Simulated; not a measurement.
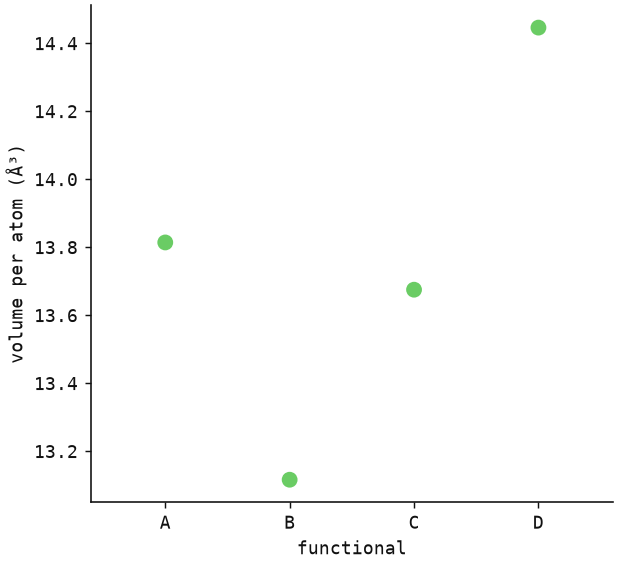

Plotted: volume per atom by functional for AgSbO₃. The labels are replaced by letters. In alphabetical order the cases are: LDA; PBE; PBEsol; r2SCAN.

How it was computed, with an electronic-structure code: relaxed lattice of one prototype by several density functionals, zero stress, symmetry kept, spin-unpolarised plane waves.

```json
{"setting": "prototype", "value": "ilmenite"}
{"setting": "atoms in cell", "value": "10"}
{"setting": "periodic directions", "value": "3"}
```

Which letter stands for which functional?

Answer. A: r2SCAN (13.8 Å³); B: LDA (13.1 Å³); C: PBEsol (13.7 Å³); D: PBE (14.4 Å³).

Time and hardware: 4 timed runs behind this (inputs of 10 atoms) took 79 s to 2.3 min of wall time each, on 4 threads of Arm Neoverse N1. The hosts were shared, so the times are rough. The program was a development build.
